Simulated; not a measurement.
System: GdSe, space group Fm-3m (No. 225) (cell built by us, not taken from a database).

Starting cell:
```
CELL_PARAMETERS angstrom
0.00000 2.88550 2.88550
2.88550 0.00000 2.88550
2.88550 2.88550 0.00000
ATOMIC_POSITIONS crystal
Gd 0.50000 0.50000 0.50000
Se 0.00000 0.00000 0.00000
```

One of the inputs:
```
crystal:
  lattice:
    - [0.0, 2.8855003553, 2.8855003553]
    - [2.8855003553, 0.0, 2.8855003553]
    - [5.7710007106, 5.7710007106, 0.0]
  atoms:
    - { symbol: Gd, position: [0.5, 0.5, 0.25], spin: 7.0 }
    - { symbol: Se, position: [0.0, 0.0, 0.0] }
    - { symbol: Gd, position: [0.5, 0.5, 0.75], spin: -7.0 }
    - { symbol: Se, position: [0.0, 0.0, 0.5] }
basis:
  ecutwfc: 420
  ecutrho_ratio: 4
kpoints:
  mp_grid: { grid: [8, 8, 4] }
hamiltonian:
  xc: pbesol
  hubbard: { sites: [{ species: Gd, l: f, u_eff: 6.0 }] }
scf:
  occupations: { method: gaussian, width: 0.05 }
  lower_state_search: "off"
output:
  forces: true
  stress: true
  eigenvalues: true
  populations: true
  hubbard: { sites: [{ species: Gd, l: f }] }
  write_density: true
  write_potential: true
  elf: true
  volumetric_format: npy
magnetization:
  spin_polarized: true
checkpoint:
  read: start.run
  write: ck
  compress: false
  write_wavefunctions: false
  write_every: 100000
```

Run as:
```bash
dft run input.yaml --threads 4 --pin off --max-ram 9216MiB --backend cpu --events-out ev --progress --plain --runs-dir out
```

How it was computed, with an electronic-structure code: plane-wave density functional theory, PAW datasets, Gaussian smearing 0.05 eV: magnetic starts at the geometry given; energies counted from the first row's state on a like mesh; signs (u up, d down) over the magnetic atoms in order; propagation vectors in reciprocal vectors of the given cell. Level: PBEsol+U, collinear spin. Hubbard U_eff: Gd 6 eV.

```json
{"setting": "PAW set", "value": "soft_2"}
{"setting": "wave cutoff", "value": "420 eV"}
{"setting": "k mesh of first row", "value": "8×8×8"}
```

Key: 1 = ferromagnetic (signs u); 2 = no spin polarisation; 3 = antiferromagnetic, doubled cell, propagation vector 0, 0, 1/2 (signs ud); 4 = antiferromagnetic, doubled cell, propagation vector 0, 1/2, 1/2 (signs ud); 5 = small parallel starting moments (signs u).

Predict the energy relative to the first start of each magnetic start.

Among these starts the lowest is no. 3, at −9 meV/atom; the next, no. 1, is 9 meV/atom higher. In rising order: no. 3 (−9), no. 1 (0), no. 5 (0), no. 4 (1), no. 2 (5426), in meV/atom. The largest moment, in μB, is 7.087 for no. 1, 0.000 for no. 2, 7.109 for no. 3, 7.062 for no. 4 and 7.087 for no. 5. The pressure, in GPa, is −0.65 for no. 1, −0.37 for no. 2, −0.67 for no. 3, −0.68 for no. 4 and −0.65 for no. 5.

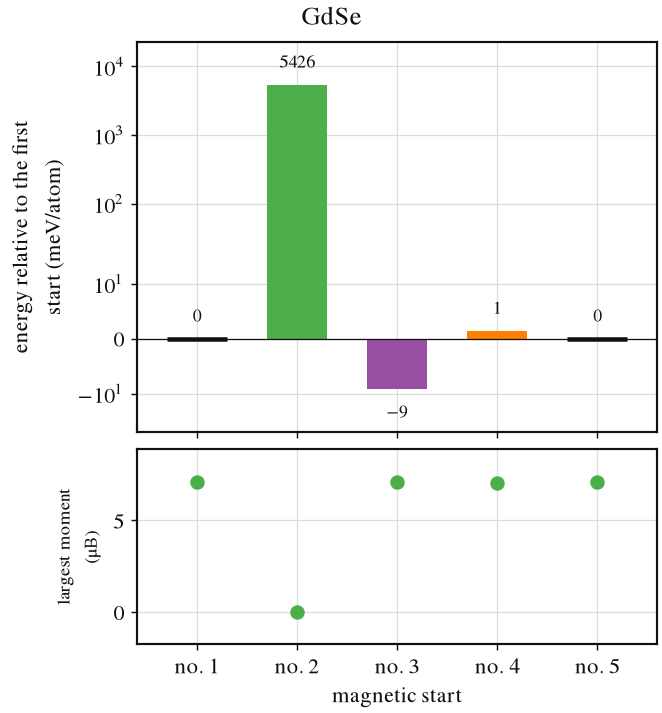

The energy axis is linear near zero and logarithmic beyond.

Timing: 5 of the runs behind this (PBEsol+U single point; inputs of 2 to 4 atoms) needed 13 to 30 s of wall time each (median 23 s), on 4 threads of Intel Xeon at 2.5 GHz (Skylake/Cascade Lake). The hosts were shared with other jobs. The program was a development build.
